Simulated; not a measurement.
Ta3N

The calculation's input:

```
crystal:
  lattice:
    - [-2.5451992035, 2.5451992035, 2.5451992035]
    - [2.5451992035, -2.5451992035, 2.5451992035]
    - [2.5451992035, 2.5451992035, -2.5451992035]
  atoms:
    - { symbol: Ta, position: [0.0, 0.5, 0.5] }
    - { symbol: Ta, position: [0.5, 0.0, 0.5] }
    - { symbol: Ta, position: [0.5, 0.5, 0.0] }
    - { symbol: "N", position: [0.0, 0.0, 0.0] }
basis:
  ecutwfc: 420
kpoints:
  mp_grid: { grid: [14, 14, 14] }
  band_path:
    path:
      - [[0.0, 0.0, 0.0], [0.5, -0.5, 0.5], [0.0, 0.0, 0.5], [0.0, 0.0, 0.0], [0.25, 0.25, 0.25], [0.5, -0.5, 0.5]]
      - [[0.25, 0.25, 0.25], [0.0, 0.0, 0.5]]
    npoints: 14
hamiltonian:
  xc: pbe
scf:
  occupations: { method: gaussian, width: 0.1 }
  n_extra_bands: 10
output:
  forces: true
  stress: true
  eigenvalues: true
  populations: true
  dos: { projected: true, de: 0.02, nscf_kmesh: { grid: [17, 17, 17] } }
  bader: true
  write_density: true
  write_potential: true
  elf: true
  volumetric_format: npy
```

Launched as:

```sh
dft run input.yaml --threads 1 --pin off --max-ram 2560MiB --backend cpu --events-out ev --progress --plain --runs-dir out
```

Below, planes, directions and counts refer to the conventional cell (a = 5.09 Å, b = 5.09 Å, c = 5.09 Å, α = 90.00°, β = 90.00°, γ = 90.00°).

Space group Im-3m; a structure generated by program, which may or may not match a known phase.

All numbers below come from DFT PBE, scalar-relativistic, plane waves, PAW.

In a PAW calculation such maps are meaningful between the atoms, not at the nuclei.

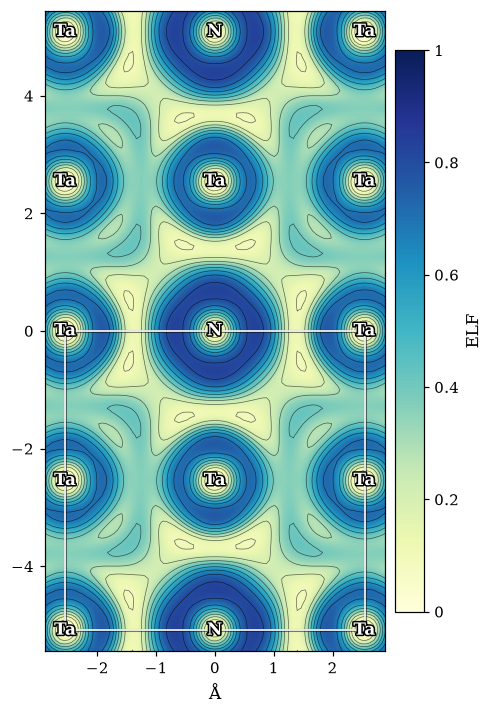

Figure 1. ELF on the (010) plane of the conventional cell.

### What does the map show?

Atoms in the plane: Ta and N. Ta–Ta (2.55 Å): the ELF is about 0.35 at the midpoint. Ta–N (2.55 Å): the ELF peaks at about 0.85 in the valence shell of N, 0.7 Å from its nucleus, and is about 0.15 at the midpoint; no shared electron pair shows on this line. The features right at Ta lie inside the PAW spheres, where the map follows smoothed inner orbitals and isn't to be read closely.

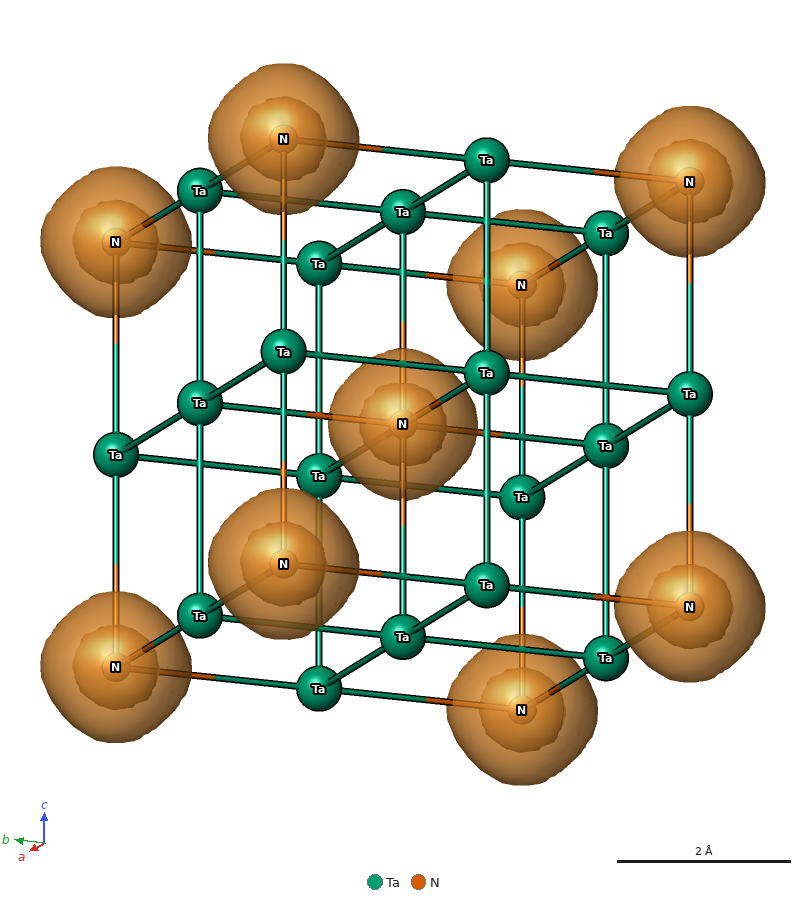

Figure 2. Isosurface of the electron localisation function at 0.75 (orange), seen at an oblique angle. Only the valence region is drawn (cores and ρ < 0.01 e/Å³ removed). Sticks mark near contacts.

### Describe the localisation domains.

At this value the surface marks out two regions wrapped around N (the valence shell of each), counted in one cell of 8 atoms. Any copies at cell faces, edges or corners count once.

### How much charge does the calculation move between the atoms?

Electrons move from Ta towards N. Bader charges: Ta +0.51 and N −1.52 e.

### Metal or insulator at this level of theory?

It has no gap at the Fermi level in this calculation; for some compounds with open d or f shells that is a failure of the functional, or of the magnetic order tried, and not a property.

The PBE single point behind this (4 atoms in its input) needed 99 s on one thread of Intel Xeon Platinum 8488C (Sapphire Rapids), with a peak memory of 0.52 GiB. The host was shared, so the time is rough. The program was a development build.
